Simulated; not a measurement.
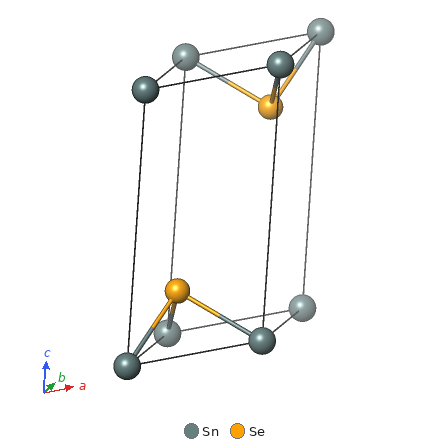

System: SnSe₂, space group P-1 (No. 2) (cell built by us, not taken from a database). The picture shows the cell.

The given structure:
```yaml
crystal:
  lattice:
    - [3.87047, 0.00316, -0.01069]
    - [1.93258, 3.35274, 0.07462]
    - [1.85456, 0.80200, 7.38884]
  atoms:
    - { symbol: Sn, position: [0.00000, 0.00000, 0.00000] }
    - { symbol: Se, position: [0.73767, 0.72962, 0.78376] }
    - { symbol: Se, position: [0.26233, 0.27038, 0.21624] }
```

How it was computed, with an electronic-structure code: harmonic phonon frequencies at the irreducible points of a q mesh with atoms at rest in the given cell, q in fractions of the reciprocal cell vectors, no long-range term at q = 0, imaginary frequencies are negative, the first points where there are many; plane waves with PAW datasets. Level: PBE, no spin polarisation.

| setting | value |
| --- | --- |
| wave cutoff | 420 eV |
| k mesh | 8×8×4 |
| occupations | fixed |
| pressure | 0 GPa |
| phonon method | linear response |
| q mesh | 2×2×1 |

Describe the result: the phonon frequencies at several wave vectors (in fractions of the reciprocal vectors of the given cell).

No frequency is imaginary, so the structure is stable to these displacements at the wave vectors computed. The highest mode among the wave vectors computed lies at 243.1 cm⁻¹, at (0 0 0) (at the zone centre itself the field of polar modes is left out).

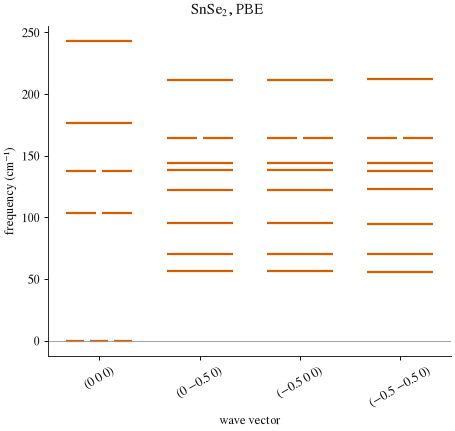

Imaginary frequencies are drawn as negative.

Caveats: response not fully shown to be converged on the k mesh.

Cost: the PBE phonon run behind this needed 13 min on one thread of AMD EPYC 9R45 (Zen 5), with a peak memory of 2.2 GiB. The command was `dft run input.yaml --threads 1 --pin off --max-ram 2560MiB --backend cpu --events-out ev --progress --plain --runs-dir out`. The host was shared with other jobs. The program was a development build.
